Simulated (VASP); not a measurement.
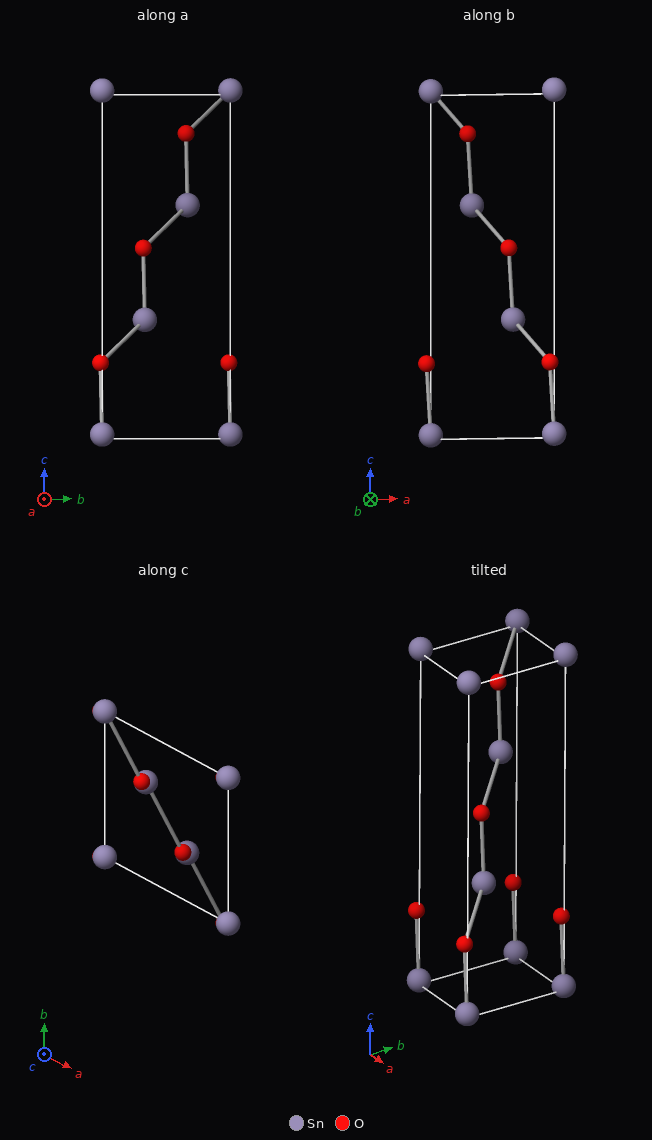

This ball-and-stick model is shown along the a axis, along the b axis, along the c axis and slightly off an axis. The parallelepiped is the drawn cell (a repeat of the simulation cell).

Lattice parameters: a = 3.721 Å, b = 3.869 Å, c = 9.136 Å, α = 90.37°, β = 89.15°, γ = 118.32°. Put a along x and b in the xy plane.

Record the structure as a POSCAR file, with free fractional coordinates to two decimals.

Answer.
```
Sn O
1.0
     3.721    0.000    0.000
    -1.835    3.406    0.000
     0.135    0.006    9.135
Sn O
3 3
Direct
  0.33 0.67 0.68
  0.67 0.33 0.35
  0.00 0.00 0.01
  0.30 0.65 0.89
  0.63 0.32 0.55
  0.97 0.99 0.22
```

Source of the structure: a structure type filled with these elements by a generator (whether the compound takes this form wasn't checked). Earlier steps of the study may have refined or changed the cell and positions. It went into a calculation with VASP.

At this level of theory the cell isn't at rest (compressed, at 14 GPa and force components up to 2.0 eV/Å), so its distances can differ from those at equilibrium, the more so the softer the solid.

Cost: the PBE single point behind this (2 atoms in its input) took 49 s of wall time on one MPI rank of Intel Xeon 6975P-C. The command was `mpirun -np 1 vasp_std`. The host was shared with other jobs, which can slow a run.
